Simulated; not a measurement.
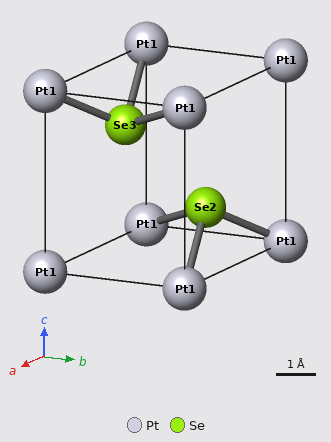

*The input geometry (ball-and-stick view of the cell of the calculation, seen at an oblique angle; atoms are numbered from 1 in the order of the input).*

## PtSe2: single-point calculation

System: PtSe2 (P-3m1, 3 atoms in the cell).
Method: DFT, r2SCAN, plane waves, PAW, no spin polarisation.

The structure was built on a prototype by a generator. The geometry comes from this level: r2scan-rvv10 (a point of a series of strains). It belongs to a series of runs on one base structure; here: hydrostatic strain +0.5%. Figures and captions count atoms from 1; the log counts them from 0 in places.

The program's output
```
scf.n_extra_bands = 4 over 25 filled bands (N_el = 50.0): the run solves 29 bands
Engine: dft, x86_64-unknown-linux-gnu
Pseudopotentials: kind: paw
Pseudopotential: Pt, paw, valence charge 18, recommended cutoff 500 eV (meta_gga), Pt.paw
Pseudopotential: Se, paw, valence charge 16, recommended cutoff 500 eV (meta_gga), Se.paw
Functional definition: r2SCAN
  parameter k0 = 0.174
  parameter k1 = 0.065
  parameter a1 = 4.9479
  exchange = r2scan_x(k0 = k0, k1 = k1, a1 = a1)
  correlation = r2scan_c
Crystal: 3 atoms, lattice volume = 64.496 Å³
Basis set: ecut = 500 eV, 1651 PW (Γ), exchange–correlation on 120×120×160 points (64 copies of the dense FFT grid, shifted against one another)
Bands: 29, of which v1, the nominal top of the filled ones, is band 25 counted from 1 (24 counted from 0)
Symmetry: 12 space group operations
Space group: P-3m1 (ITA 164), of the structure as read, at distance tolerance 4.0e-5 Å
k-points: 100 of 864
Non-local potential: Pt, projectors of the file, l = 0: 3, l = 1: 2, l = 2: 2, l = 3: 1
Non-local potential: Se, projectors of the file, l = 0: 2, l = 1: 2, l = 2: 3, l = 3: 1
PAW form: soft (Blöchl's): semilocal exchange-correlation on the pseudo side does not see the compensation charge
PAW frozen core: Pt, regenerated for the run's functional (the file was generated under x = pbe(κ = 0.804, μ = 0.2195149727645171), c = pbe(β = 0.06672455060314922))
PAW frozen core: Se, regenerated for the run's functional (the file was generated under x = pbe(κ = 0.804, μ = 0.2195149727645171), c = pbe(β = 0.06672455060314922))
PAW one-centre angular grid: Pt, 590 points (default); XC on 160 Gauss nodes
PAW one-centre angular grid: Se, 590 points (default); XC on 160 Gauss nodes
Initial density: superposition of atomic densities (neutral atoms: chi_scale 0, normalization atom), corrected by the library's trained network
Initial wavefunctions: pseudopotential atomic-orbital guess
Functional: x = r2scan, c = r2scan; τ floored in thin density (d = 2e-4 eV/Å³)
SCF iter   1: F=—  HF=-23494.361126 eV  |F-HF|=—  |Δ(HF+E_count)|=         —  Δρ=6.35e-3  dr2=1.11e-2  dr2_τ=5.62e-2  ethr=1.77e-3  ⟨swp⟩=6.2  Hψ=11093  notcnv=0
preconditioner: auto → Resta (q_TF=auto, 2.615 Å⁻¹)  ε∞=6.1  [insulator: Δε(μ)=0.089 eV  Ē_g=9.606 eV  σ=0.020 eV  W_gap=0.78  n_scr=22 (ndim 8)  ℏωp=21.7 eV  f_vac=0.057  D(μ)=0.17/eV (n_scr^D=0)  ε∞_Penn≈6.1]
SCF iter   2: F=—  HF=-23494.393601 eV  |F-HF|=—  |Δ(HF+E_count)|=   3.25e-2  Δρ=4.07e-3  dr2=4.80e-3  dr2_τ=3.54e-4  ethr=2.22e-5  ⟨swp⟩=2.0  Hψ=6206  notcnv=0
SCF iter   3: F=—  HF=-23494.394535 eV  |F-HF|=—  |Δ(HF+E_count)|=   9.33e-4  Δρ=1.13e-3  dr2=6.94e-4  dr2_τ=8.08e-5  ethr=9.60e-6  ⟨swp⟩=2.0  Hψ=3588  notcnv=0
SCF iter   4: F=—  HF=-23494.394631 eV  |F-HF|=—  |Δ(HF+E_count)|=   9.67e-5  Δρ=3.17e-4  dr2=8.52e-5  dr2_τ=1.65e-5  ethr=1.39e-6  ⟨swp⟩=2.0  Hψ=4165  notcnv=0
SCF iter   5: F=—  HF=-23494.394636 eV  |F-HF|=—  |Δ(HF+E_count)|=   4.92e-6  Δρ=1.80e-4  dr2=1.64e-5  dr2_τ=1.39e-6  ethr=1.70e-7  ⟨swp⟩=2.5  Hψ=4590  notcnv=0
SCF iter   6: F=—  HF=-23494.394638 eV  |F-HF|=—  |Δ(HF+E_count)|=   1.37e-6  Δρ=3.56e-5  dr2=8.83e-7  dr2_τ=6.32e-8  ethr=3.28e-8  ⟨swp⟩=3.0  Hψ=5052  notcnv=0
SCF iter   7: F=-23494.394638 eV  HF=-23494.394638 eV  |F-HF|=1.12e-8  |Δ(HF+E_count)|=   4.47e-7  Δρ=8.14e-6  dr2=4.14e-8  dr2_τ=1.80e-9  ethr=2.00e-10  ⟨swp⟩=6.0  Hψ=18941  notcnv=0
SCF 1 converged in 7 iterations: F = -23494.394638 eV  dr2 = 4.14e-8
  greatest PAW one-centre occupation: 1.000 electrons in one spin orbital (limit 2), on the Pt atom at site 0 (counted from 0), in its partial waves of l = 0
```

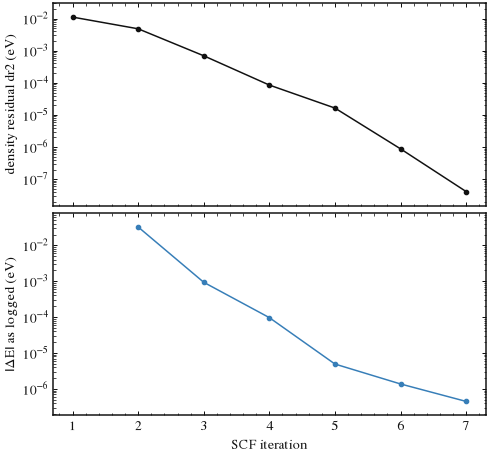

*Convergence of the self-consistent field: density residual dr2 and size of the energy change against the SCF iteration.*

The residual falls at every step.

```
NSCF: frozen V_eff on 8 k-points
SCF converged after 7 iterations
Free energy (F): -23494.394638 eV
Harris-Foulkes:  -23494.394638 eV  (|F-HF|=1.12e-8)
Internal energy: -23494.394425 eV  (E = F + TS)
E sigma→0 (E₀):  -23494.394531 eV
Entropy (-TS):   -0.000214 eV (-0.071 meV/atom)
Fermi energy:    12.078182 eV
--- Per-component energies (eV) ---
  E_band       = -1054.584463
  E_kinetic    = 873.672209
  E_local      = -7132.255674  (includes V_loc(G=0)·N_el)
  E_nonlocal   = -987.837044
  E_hartree    = 3297.657308
  E_xc         = -446.538098
  E_vxc        = -549.037351  (∫ρ·V_xc dr)
  E_paw        = -13331.065485  (= ΣΔE_a)
  E_vpaw       = 113.536263  (= ΣTr[D̂ρ^β])
  E_aug_tail   = -0.000266  (compensation charges beyond the density's cutoff)
  E_vtau       = 32.029279  (kinetic-family band-sum trace: ∫τ·v_τ [+ j·A + Jᵃ·Aᵃ] dr)
  E_ewald      = -5764.266340
  E_core_change = -3.761035  (= ΣΔE_core)
  E_smearing   = -0.000214  (= −TS)
  E_closure    = -0.000000  (closes the sum)
  Σ components = -23494.394638   (vs F -23494.394638, Δ=0.00e0)
--- Forces (eV/Å), atoms counted from 1 ---
  atom   1  Pt     0.00000000     0.00000000     0.00000000
  atom   2  Se    -0.00000000    -0.00000000    -0.02868171
  atom   3  Se     0.00000000     0.00000000     0.02868171
  max |Σ_I F_I| component: 2.31e-18 eV/Å
--- Stress (GPa, compression-positive) ---
        0.023121       0.000000       0.000000
        0.000000       0.023121       0.000000
        0.000000       0.000000       1.008165
  P = ⅓ Tr σ = 0.3515 GPa (3.515 kbar)
--- Band table (eV; the first three rows and the last of 100) ---
  k-point 0: bands = ["-89.6601", "-43.2796", "-43.2796", "-43.1953", "-37.3390", "-37.3390", "-37.3370", "-37.3370", "-37.3135", "-37.3135", "-37.3095", "-37.3095", "-37.3001", "-37.2996", "-3.9424", "-1.3975", "4.8837", "5.5215", "5.5215", "7.8852", "7.8852", "9.2960", "10.8703", "10.8703", "12.1171", "13.6277", "13.6277", "16.3199", "16.5175"]
  k-point 1: bands = ["-89.6601", "-43.2796", "-43.2796", "-43.1953", "-37.3390", "-37.3390", "-37.3370", "-37.3370", "-37.3133", "-37.3133", "-37.3097", "-37.3097", "-37.3001", "-37.2997", "-3.8594", "-1.5865", "5.1906", "5.5307", "5.5307", "7.8801", "7.8801", "9.2867", "10.7846", "10.7846", "11.5766", "13.7802", "13.7802", "16.4770", "17.0704"]
  k-point 2: bands = ["-89.6601", "-43.2796", "-43.2796", "-43.1953", "-37.3389", "-37.3389", "-37.3371", "-37.3371", "-37.3130", "-37.3130", "-37.3101", "-37.3101", "-37.3000", "-37.2997", "-3.6518", "-1.9869", "5.5495", "5.5495", "5.8833", "7.8704", "7.8704", "9.2315", "10.6082", "10.6287", "10.6287", "14.0847", "14.0847", "16.9136", "18.0131"]
  k-point 99: bands = ["-89.6599", "-43.2869", "-43.2869", "-43.1943", "-37.3384", "-37.3380", "-37.3380", "-37.3369", "-37.3128", "-37.3113", "-37.3113", "-37.3109", "-37.2995", "-37.2995", "-2.0043", "-2.0043", "5.5875", "5.6262", "5.6262", "7.4072", "7.4072", "7.9806", "8.1977", "9.4442", "9.4442", "13.8244", "13.8244", "18.5980", "19.6170"]
```

File bands.tsv
```
# k_distance	band_0	band_1	band_2	band_3	band_4	band_5	band_6	band_7	band_8	band_9	band_10	band_11	band_12	band_13	band_14	band_15	band_16	band_17	band_18	band_19	band_20	band_21	band_22	band_23	band_24	band_25	band_26	band_27	band_28
# fermi_ev = 12.078182
# lock_threshold_ev = 1e-6
# [0, 0, 0] at k_distance = 0.000000
# [0.5, 0, 0] at k_distance = 0.968058
# [0.3333333333, 0.3333333333, 0] at k_distance = 1.526967
# [0, 0, 0.5] at k_distance = 2.792037
# [0.5, 0, 0.5] at k_distance = 3.760096
# [0.3333333333, 0.3333333333, 0.5] at k_distance = 4.319004
# [0, 0.25, 0.3333333333] at k_distance = 5.084283
# [0, 0.282552, 0.294271] at k_distance = 5.162473
# levels_relative_to = fermi_ev
# free_energy_ev = -23494.394638
# largest_residual_norms_ev = 2.854e-3 1.875e-3 2.045e-3 1.965e-3 4.673e-4 6.005e-4 4.624e-4 4.973e-4 5.410e-4 6.324e-4 4.780e-4 5.793e-4 3.814e-4 6.362e-4 8.252e-4 7.458e-4 8.306e-4 1.106e-3 1.263e-3 1.239e-3 9.218e-4 9.781e-4 1.329e-3 1.632e-3 1.727e-3 1.592e-3 1.957e-3 1.222e-3 1.563e-3
0.000000	-101.738282	-55.357807	-55.357807	-55.273453	-49.417175	-49.417175	-49.415188	-49.415188	-49.391674	-49.391674	-49.387717	-49.387717	-49.378253	-49.377823	-16.020621	-13.475650	-7.194447	-6.556731	-6.556731	-4.193013	-4.193013	-2.782185	-1.207932	-1.207932	0.038922	1.549472	1.549472	4.241763	4.439287
0.968058	-101.738071	-55.367994	-55.360627	-55.272620	-49.417297	-49.416185	-49.415502	-49.415353	-49.391234	-49.390115	-49.388666	-49.388661	-49.377802	-49.377736	-14.218722	-14.215916	-7.449321	-5.951838	-5.426114	-4.484073	-3.704582	-3.636675	-3.600779	-3.490789	-3.126232	0.763191	2.147185	4.778379	6.113583
1.526967	-101.738047	-55.365135	-55.365135	-55.272537	-49.416907	-49.416242	-49.416242	-49.414843	-49.392179	-49.389344	-49.389344	-49.387850	-49.377737	-49.377737	-14.098713	-14.098713	-6.940075	-6.209905	-6.209905	-4.879326	-4.879326	-3.941396	-2.980101	-2.017670	-2.017670	0.090731	0.090731	4.298581	8.007269
2.792037	-101.738280	-55.357798	-55.357798	-55.273469	-49.417054	-49.417054	-49.415278	-49.415278	-49.390933	-49.390933	-49.388489	-49.388489	-49.378198	-49.377876	-15.587721	-14.295959	-6.519173	-6.519173	-5.767164	-4.212481	-4.212481	-2.940248	-1.926829	-1.521500	-1.521500	2.161732	2.161732	5.125361	6.391593
3.760096	-101.738072	-55.368004	-55.360631	-55.272642	-49.417132	-49.416435	-49.415640	-49.415165	-49.390769	-49.389679	-49.389291	-49.389034	-49.377749	-49.377653	-14.372030	-13.984694	-7.704544	-6.097184	-5.730210	-5.131758	-3.710819	-3.702486	-3.394417	-2.978846	-1.668169	1.116303	1.515190	4.466382	5.165160
4.319004	-101.738047	-55.365130	-55.365130	-55.272532	-49.416620	-49.416231	-49.416231	-49.415112	-49.390989	-49.389451	-49.389451	-49.389062	-49.377636	-49.377636	-14.082507	-14.082507	-6.490636	-6.451954	-6.451954	-4.671004	-4.671004	-4.097567	-3.880467	-2.633973	-2.633973	1.746249	1.746249	6.519859	7.538771
5.084283	-101.738177	-55.362903	-55.359210	-55.273042	-49.416781	-49.416377	-49.416193	-49.415214	-49.390831	-49.390124	-49.389572	-49.388206	-49.377964	-49.377804	-15.134810	-14.021636	-6.887916	-6.235410	-5.884723	-5.117845	-4.433678	-3.578675	-1.722731	-1.520802	-0.675670	0.035686	1.037416	4.354854	6.308153
5.162473	-101.738156	-55.363938	-55.359497	-55.272958	-49.416716	-49.416501	-49.416114	-49.415202	-49.390797	-49.390278	-49.389469	-49.388172	-49.377928	-49.377785	-15.047767	-13.946947	-6.938370	-6.186943	-6.036687	-5.123850	-4.405096	-3.641807	-1.924467	-1.731350	-0.607339	-0.117575	1.086909	4.236613	6.115970
```

File rho_z.tsv
```
# z_ang	rho[e/angstrom^3]
# format = dft-planar-average/11
# lattice	3.747293613	0.000000000	0.000000000
# lattice	-1.873646806	3.245251464	0.000000000
# lattice	0.000000000	0.000000000	5.303542415
# sites	3
# site	78	0.000000000	0.000000000	0.000000000
# site	34	0.000000000	2.163500976	1.291269910
# site	34	1.873646806	1.081750488	4.012272505
0.000000	1.385418e0
0.132589	1.329483e0
0.265177	1.184004e0
0.397766	9.946873e-1
0.530354	8.082467e-1
0.662943	6.824991e-1
0.795531	6.832345e-1
0.928120	8.669196e-1
1.060708	1.218864e0
1.193297	1.563588e0
1.325886	1.629450e0
1.458474	1.336447e0
1.591063	8.974374e-1
1.723651	5.445579e-1
1.856240	3.366090e-1
1.988828	2.267300e-1
2.121417	1.658304e-1
2.254006	1.258403e-1
2.386594	9.787601e-2
2.519183	8.167817e-2
2.651771	7.633883e-2
2.784360	8.167817e-2
2.916948	9.787601e-2
3.049537	1.258403e-1
3.182125	1.658304e-1
3.314714	2.267300e-1
3.447303	3.366090e-1
3.579891	5.445579e-1
3.712480	8.974374e-1
3.845068	1.336447e0
3.977657	1.629450e0
4.110245	1.563588e0
4.242834	1.218864e0
4.375422	8.669196e-1
4.508011	6.832345e-1
4.640600	6.824991e-1
4.773188	8.082467e-1
4.905777	9.946873e-1
5.038365	1.184004e0
5.170954	1.329483e0
```

File v_z.tsv
```
# z_ang	v_es[eV]	v_tot[eV]
# format = dft-planar-average/11
# xc	r2scan
# density_cutoff_ev	2000
# datasets	Pt=:simpson_from_first_knot:soft:shift=0	Se=:simpson_from_first_knot:soft:shift=0
# lattice	3.747293613	0.000000000	0.000000000
# lattice	-1.873646806	3.245251464	0.000000000
# lattice	0.000000000	0.000000000	5.303542415
# sites	3
# site	78	0.000000000	0.000000000	0.000000000
# site	34	0.000000000	2.163500976	1.291269910
# site	34	1.873646806	1.081750488	4.012272505
0.000000	-1.107957e0	-1.560429e1
0.132589	-8.362900e-1	-1.528511e1
0.265177	-9.625279e-2	-1.442641e1
0.397766	8.653059e-1	-1.323300e1
0.530354	2.009086e0	-1.174411e1
0.662943	3.497943e0	-9.905914e0
0.795531	5.163026e0	-7.892969e0
0.928120	6.542398e0	-6.204632e0
1.060708	7.410959e0	-5.086576e0
1.193297	7.959163e0	-4.232427e0
1.325886	8.371220e0	-3.460834e0
1.458474	8.730437e0	-2.631146e0
1.591063	9.116659e0	-1.677712e0
1.723651	9.608957e0	-5.601949e-1
1.856240	1.033252e1	8.022803e-1
1.988828	1.142442e1	2.577543e0
2.121417	1.281489e1	4.644572e0
2.254006	1.408549e1	6.562127e0
2.386594	1.487722e1	7.921025e0
2.519183	1.526568e1	8.639571e0
2.651771	1.539009e1	8.893162e0
2.784360	1.526568e1	8.639571e0
2.916948	1.487722e1	7.921025e0
3.049537	1.408549e1	6.562127e0
3.182125	1.281489e1	4.644572e0
3.314714	1.142442e1	2.577543e0
3.447303	1.033252e1	8.022803e-1
3.579891	9.608957e0	-5.601949e-1
3.712480	9.116659e0	-1.677712e0
3.845068	8.730437e0	-2.631146e0
3.977657	8.371220e0	-3.460834e0
4.110245	7.959163e0	-4.232427e0
4.242834	7.410959e0	-5.086576e0
4.375422	6.542398e0	-6.204632e0
4.508011	5.163026e0	-7.892969e0
4.640600	3.497943e0	-9.905914e0
4.773188	2.009086e0	-1.174411e1
4.905777	8.653059e-1	-1.323300e1
5.038365	-9.625279e-2	-1.442641e1
5.170954	-8.362900e-1	-1.528511e1
```

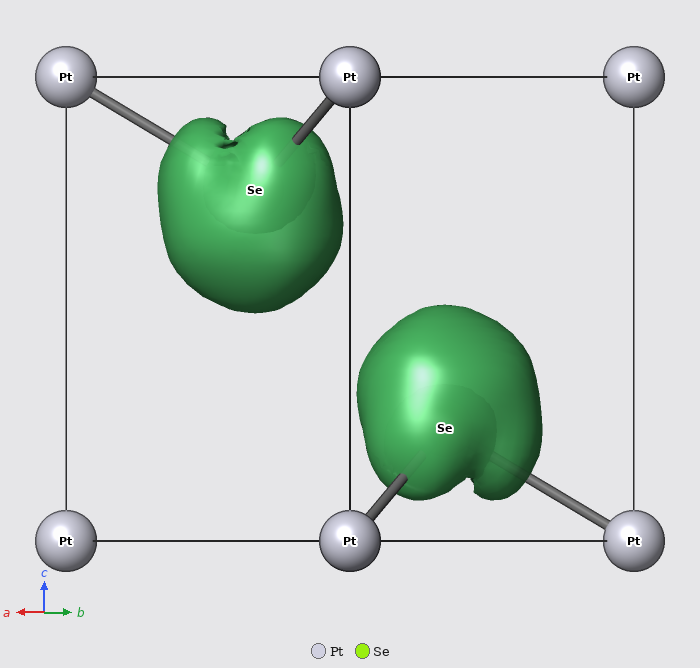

*Isosurface of the ELF at 0.7 (green), seen along [110]. Only the valence region is drawn (cores and ρ < 0.01 e/Å³ removed). Sticks mark near contacts. The outline is the cell set on symmetry axes.*

Profiles from the grid: Pt–Se (2.52 Å): the ELF is about 0.50 at the midpoint. The fields are those of the smooth PAW valence density.

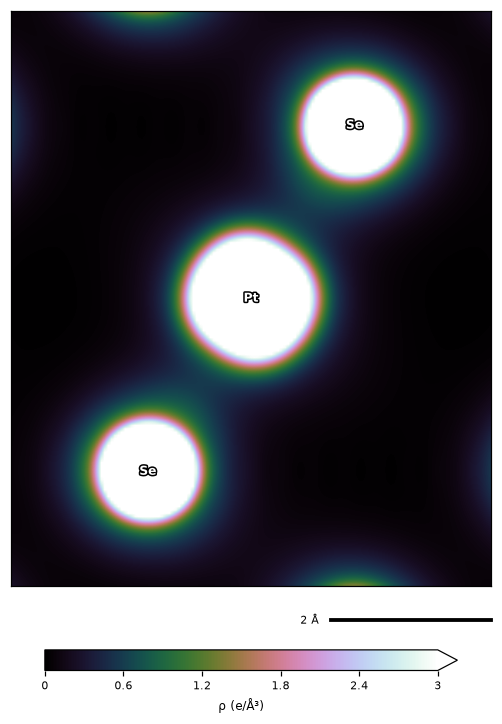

*Valence charge density (pseudo) on the (110) plane of the conventional cell.*

Atoms in the plane: Pt and Se. Pt–Se (2.52 Å): ρ is about 0.58 e/Å³ halfway. Away from the nuclei the density in this plane falls to 0.01 e/Å³ at its lowest.

This output came from the following input.

Input file
```yaml
crystal:
  lattice:
    - [3.7472936128, 0.0, 0.0]
    - [-1.8736468064, 3.2452514641, 0.0]
    - [0.0, 0.0, 5.3035424151]
  atoms:
    - { symbol: Pt, position: [0.0, 0.0, 0.0] }
    - { symbol: Se, position: [0.3333333333, 0.6666666667, 0.2434730995] }
    - { symbol: Se, position: [0.6666666667, 0.3333333333, 0.7565269005] }
kpoints:
  mp_grid: { grid: [12, 12, 6] }
  band_path:
    path:
      - [0.0, 0.0, 0.0]
      - [0.5, 0.0, 0.0]
      - [0.3333333333, 0.3333333333, 0.0]
      - [0.0, 0.0, 0.5]
      - [0.5, 0.0, 0.5]
      - [0.3333333333, 0.3333333333, 0.5]
      - [0.0, 0.25, 0.3333333333]
      - [0.0, 0.282552, 0.294271]
    npoints: 1
hamiltonian:
  xc: r2scan
scf:
  occupations: { method: fermi_dirac, width: 0.02 }
  n_extra_bands: 4
output:
  forces: true
  stress: true
  eigenvalues: true
  write_density: true
  write_potential: true
  elf: true
  volumetric_format: npy
```

Launched with:
```bash
dft run input.yaml --threads 4 --pin off --max-ram 4608MiB --backend cpu --events-out ev --progress --plain --runs-dir out
```

Key numbers

- outcome: converged
- space group (tolerance 0.01 Å): P-3m1 (164)
- electrons treated: 50
- free energy: −23494.3946 eV
- Fermi energy: 12.078 eV
- band gap: none (metallic)
- pressure: 0.35 GPa
- largest force (length of the vector): 0.029 eV/Å
- hardware: 4 threads of Intel Xeon @ 2.70GHz, 189 GiB of memory available, shared host
- wall time: 9.1 s (CPU time 31 s)
- peak memory: 0.67 GiB

Spin–orbit coupling is left out, which matters for Pt.
